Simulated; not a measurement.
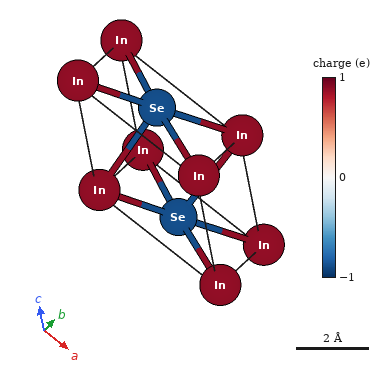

Crystal structure, ball-and-stick style, seen slightly off an axis. One cell (the run's own, in a reduced setting) is framed, with atoms on its boundary repeated. The atoms of this InSe cell are coloured by their Bader charge.

Run with DFT, PAW plane waves, r2SCAN and these settings: 500 eV cutoff, k-points about 0.36 Å⁻¹ apart, Fermi-Dirac smearing of 0.1 eV, no spin polarisation.

Summarise the charge transfer.

Answer. Most positive: In; most negative: Se. Charges: about In +0.9 e; Se -0.9 e.

The geometry is that of a generated cell, made by putting these elements into a known structure type (the compound may or may not exist in this form), with the atoms shaken, without relaxation. An electronic-structure calculation with the program was run on it.

At this level of theory the cell isn't at rest (stretched, at -5 GPa), so its distances can differ from those at equilibrium, the more so the softer the solid.

Run time: the run behind this (2 atoms in its input) took 28 s on one thread (processor not recorded). The program was a development build.
